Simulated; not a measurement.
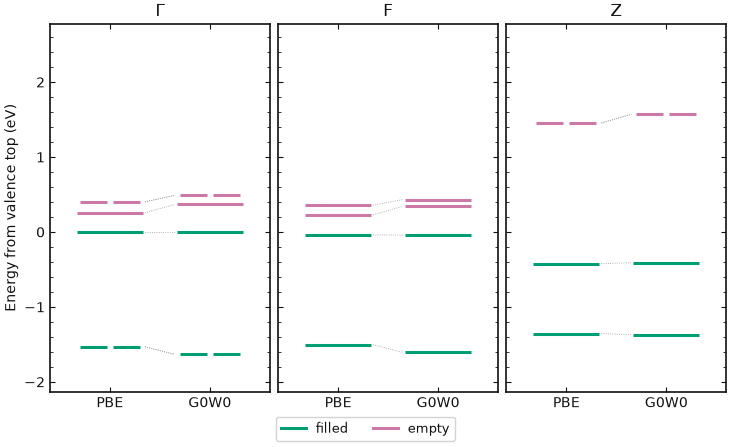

Levels at Γ, F and Z in PBE and in G0W0, each set counted from its own valence top. Degenerate partners of corrected states are drawn at the same energy. In reduced coordinates of the cell that was run, F is (0.5, 0.5, 0) and Z is (0.5, 0.5, 0.5).

System: SnGeTe₂ (ordered alloy on rocksalt lattice), space group R-3m (No. 166), 4 atoms in the primitive cell, relaxed with r2SCAN; a = 4.362 Å, c = 21.444 Å (hexagonal axes). Starting point: PBE, built-in PAW set, no spin polarisation, no spin-orbit coupling, 4×4×4 k mesh, 420 eV cutoff, fixed occupations. Many-body step: G0W0 with empty bands 443, screening cutoff 140 eV and frequency treatment contour deformation.

> What does G0W0 do to the gap?

Over the k points that were corrected, the smallest gap goes from 0.23 eV in PBE (Γ to F) to 0.34 eV in G0W0 (Γ to F), a change of +0.11 eV.

> What are the quasiparticle weights at the band edges?

The quasiparticle weight (renormalisation factor) lies between 0.74 and 0.77 for the top filled and first empty levels.

> Is the correction a rigid shift of the empty levels?

Counted from the valence top, the lowest empty level moves by +0.11 eV at Γ, +0.11 eV at F and +0.11 eV at Z; over the 6 points that were corrected the shifts run from +0.09 to +0.12 eV: a spread of 0.03 eV on a mean of 0.11 eV, so one scissor shift describes this level well. Only two empty levels a point were corrected, so a higher one could drop under them.

```csv
k point,PBE direct gap (eV),G0W0 direct gap (eV)
Γ,0.26,0.37
F,0.27,0.39
Z,1.88,1.98
```

The k mesh is coarse (spacing up to 0.42 Å⁻¹), so the values aren't converged. The GW screening of so narrow a gap isn't settled on this k mesh. Spin-orbit coupling is left out, which matters for Te, Sn and Ge. The cell was built by a generator and needn't be a form met in nature. Bands, cutoffs and mesh are finite, so these values aren't at the basis limit.

Timing: the run behind this (4 atoms in its input) took 24 min on 2 threads of Intel Xeon at 2.5 GHz (Skylake/Cascade Lake), with a peak memory of 1.3 GiB. Launch command: `dft run input.yaml --threads 2 --pin off --max-ram 3686MiB --backend cpu --events-out ev --progress --plain --runs-dir out`. The host was shared, so the time is rough. The program was a development build.
